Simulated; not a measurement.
System: Fe, space group Fm-3m (No. 225).

Structure:
```
CELL_PARAMETERS angstrom
0.00000 1.72553 1.72553
1.72553 0.00000 1.72553
1.72553 1.72553 0.00000
ATOMIC_POSITIONS crystal
Fe 0.00000 0.00000 0.00000
```

How it was computed, with an electronic-structure code: plane-wave DFT, scalar-relativistic PAW made under PBE with cores redone for the functional, no dispersion; the given relaxed cell is scaled uniformly, energy at zero smearing counts from the unscaled cell, pressure at the given Fermi-Dirac smearing is positive in compression. Level: PBE, no spin polarisation.

- wave cutoff: 420 eV
- smearing width: 0.1 eV
- k mesh: 26×26×26

V(given) is 10.28 Å³/atom.

Predict the energy change per atom against V/V(given). The V/V(given) takes the values 0.88, 0.92, 0.96, 1.00, 1.04, 1.08, 1.12.

A third-order Birch–Murnaghan fit gives V0 = 10.25 Å³/atom, B0 = 286 GPa and B′ = 4.6. The energy change per atom is 161 meV at V/V(given) 0.88 and 111 meV at 1.12; the lowest computed point is at V/V(given) 1.00 (0 meV).

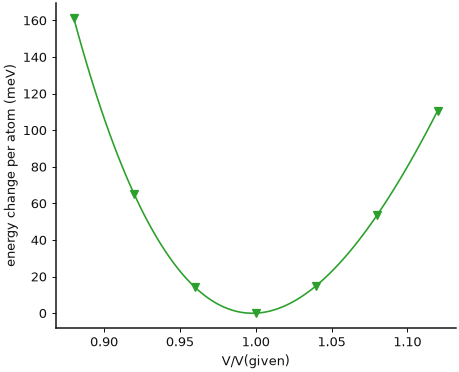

Caveats: held non-magnetic: a magnetic state may lie lower.

Cost: 7 timed runs behind this (PBE equation of state) needed 4.3 to 8.9 s of wall time each (median 6.2 s), on one thread (processor not recorded). The program was a development build.
